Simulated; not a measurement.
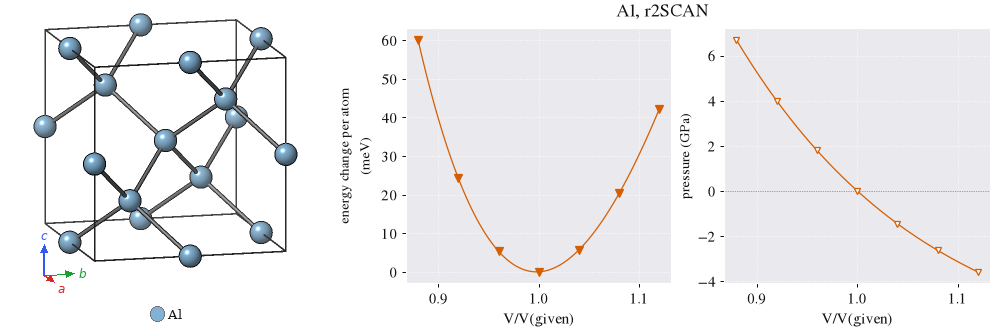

The plot gives the computed energy change per atom and pressure against V/V(given) for Al, space group Fd-3m (No. 227). The conventional cell is drawn beside the plot.

Cell as given: a = 4.262 Å, b = 4.262 Å, c = 4.262 Å, α = 60.00°, β = 60.00°, γ = 60.00°; 2 atoms.

How it was computed, with an electronic-structure code: plane-wave DFT, scalar-relativistic PAW made under PBE with cores redone for the functional, no dispersion; the given relaxed cell is scaled uniformly, energy at zero smearing counts from the unscaled cell, pressure at the given Fermi-Dirac smearing is positive in compression. Level: r2SCAN, no spin polarisation.

- wave cutoff: 500 eV
- smearing width: 0.1 eV
- k mesh: 10×10×10

V(given) is 27.37 Å³/atom.

Give the fitted equation-of-state parameters.

A third-order Birch–Murnaghan fit gives V0 = 27.32 Å³/atom, B0 = 40.5 GPa and B′ = 4.2.

Read off the course of the pressure.

It falls from 6.69 GPa at V/V(given) 0.88 to −3.59 GPa at 1.12, and changes sign near 1.00.

The computed values:

```tsv
V/V(given)	energy change per atom (meV)	pressure (GPa)
0.88	60.04	6.69
0.92	24.32	4.00
0.96	5.34	1.80
1.00	0.00	0.01
1.04	5.71	-1.45
1.08	20.35	-2.63
1.12	42.20	-3.59
```

Run times: 7 timed runs behind this (r2SCAN equation of state; inputs of 2 atoms) took 3.3 to 5.8 s of wall time each (median 4.9 s), on one thread of Intel Xeon Platinum 8259CL (Skylake/Cascade Lake). Launch command: `dft run input.yaml --threads 1 --pin off --max-ram 3584MiB --backend cpu --events-out ev --progress --plain --runs-dir out`. The hosts were shared, and the program was a development build.
